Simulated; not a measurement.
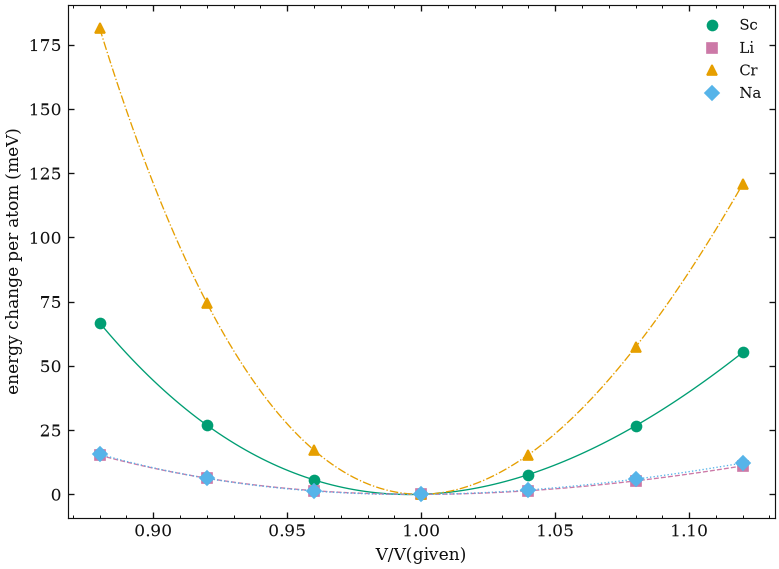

Plotted: energy change per atom against V/V(given), with one curve for each element, for Cr, Li, Na and Sc (all in space group Im-3m (No. 229)).

Calculation: plane-wave DFT, scalar-relativistic PAW made under PBE with cores redone for the functional, no dispersion; the given relaxed cell is scaled uniformly, energy at zero smearing counts from the unscaled cell, pressure at the given Fermi-Dirac smearing is positive in compression. Level: LDA, no spin polarisation.

wave cutoff 420 eV; smearing width 0.1 eV.

Settings that differ: Sc: k mesh 20×20×20; Li: k mesh 22×22×22; Cr: k mesh 26×26×26; Na: k mesh 18×18×18; V(given) differs: Sc 22.77 Å³/atom, Li 19.02 Å³/atom, Cr 10.84 Å³/atom, Na 33.40 Å³/atom.

The numbers behind the figure:

Sc:
```csv
V/V(given),energy change per atom (meV)
0.88,66.77
0.92,26.96
0.96,5.63
1.00,0.00
1.04,7.70
1.08,26.69
1.12,55.24
```

Li:
```csv
V/V(given),energy change per atom (meV)
0.88,15.24
0.92,6.30
0.96,1.45
1.00,0.00
1.04,1.42
1.08,5.24
1.12,11.09
```

Cr:
```csv
V/V(given),energy change per atom (meV)
0.88,181
0.92,75
0.96,17
1.00,0
1.04,15
1.08,57
1.12,121
```

Na:
```csv
V/V(given),energy change per atom (meV)
0.88,15.66
0.92,6.26
0.96,1.30
1.00,0.00
1.04,1.72
1.08,5.93
1.12,12.22
```

Keep in mind: held non-magnetic: a magnetic state may lie lower (Cr).

Cost: 28 timed runs behind this needed 0.43 to 2.9 s of wall time each (median 0.93 s), on 2 to 4 threads (processor not recorded). The program was a development build.
